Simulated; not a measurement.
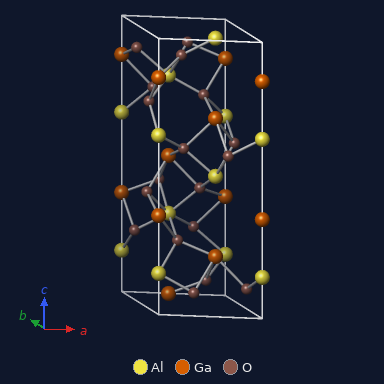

System: AlGaO₃, space group R3c (No. 161) (cell built by us, not taken from a database). The picture shows the conventional cell.

Input file:
```
crystal:
  lattice:
    - [2.4667463317, 1.4241766586, 4.4453936236]
    - [-2.4667463317, 1.4241766586, 4.4453936236]
    - [0.0, -2.8483533173, 4.4453936236]
  atoms:
    - { symbol: Al, position: [0.3505242963, 0.3505242963, 0.3505242963] }
    - { symbol: Al, position: [0.8505242963, 0.8505242963, 0.8505242963] }
    - { symbol: Ga, position: [0.1411532952, 0.1411532952, 0.1411532952] }
    - { symbol: Ga, position: [0.6411532952, 0.6411532952, 0.6411532952] }
    - { symbol: O, position: [0.2334483341, 0.5664912896, 0.958382785] }
    - { symbol: O, position: [0.5664912896, 0.958382785, 0.2334483341] }
    - { symbol: O, position: [0.958382785, 0.2334483341, 0.5664912896] }
    - { symbol: O, position: [0.7334483341, 0.458382785, 0.0664912896] }
    - { symbol: O, position: [0.458382785, 0.0664912896, 0.7334483341] }
    - { symbol: O, position: [0.0664912896, 0.7334483341, 0.458382785] }
basis:
  ecutwfc: 420
kpoints:
  mp_grid: { grid: [6, 6, 6] }
hamiltonian:
  xc: pbe
scf:
  occupations: { method: fixed }
output:
  eigenvalues: true
phonons:
  method: dfpt
  dielectric: true
  rigid_motions: translations
  eigenvectors: true
```

Launched with:
```bash
dft run input.yaml --threads 1 --pin off --max-ram 2560MiB --backend cpu --events-out ev --progress --plain --runs-dir out
```

How it was computed, with an electronic-structure code: harmonic phonon frequencies at the zone centre with atoms at rest in the given cell, without the long-range term of polar modes, the three translations left out, imaginary frequencies are negative; plane waves with PAW datasets, Γ-centred k mesh. Level: PBE, no spin polarisation.

```json
{"setting": "wave cutoff", "value": "420 eV"}
{"setting": "k mesh", "value": "6×6×6"}
{"setting": "occupations", "value": "fixed"}
{"setting": "pressure", "value": "0 GPa"}
{"setting": "phonon method", "value": "linear response"}
```

What does the calculation give for the zone-centre optical phonon frequencies (the three acoustic modes are left out)?

No frequency is imaginary, so the structure is stable to these displacements (zone-boundary modes weren't tested here). The highest mode lies at 684.3 cm⁻¹ (without the field of polar modes).

```
frequency (cm⁻¹)
           179.6
           228.9
           228.9
           231.9
           291.4
           291.4
           333.0
           333.0
           367.5
           371.6
           371.6
           394.7
           394.7
           454.5
           454.5
           473.8
           480.7
           506.6
           506.6
           518.9
           564.8
           564.8
           572.2
           611.6
           672.9
           672.9
           684.3
```

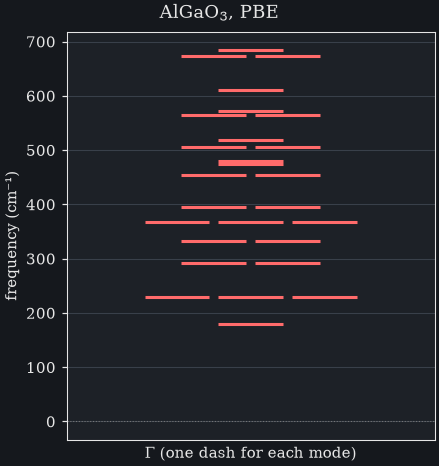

Timing: the PBE phonon run behind this took 11 min (wall time) on one thread of Intel Xeon Platinum 8259CL (Skylake/Cascade Lake), with a peak memory of 1.9 GiB. The host was shared with other jobs. The program was a development build.
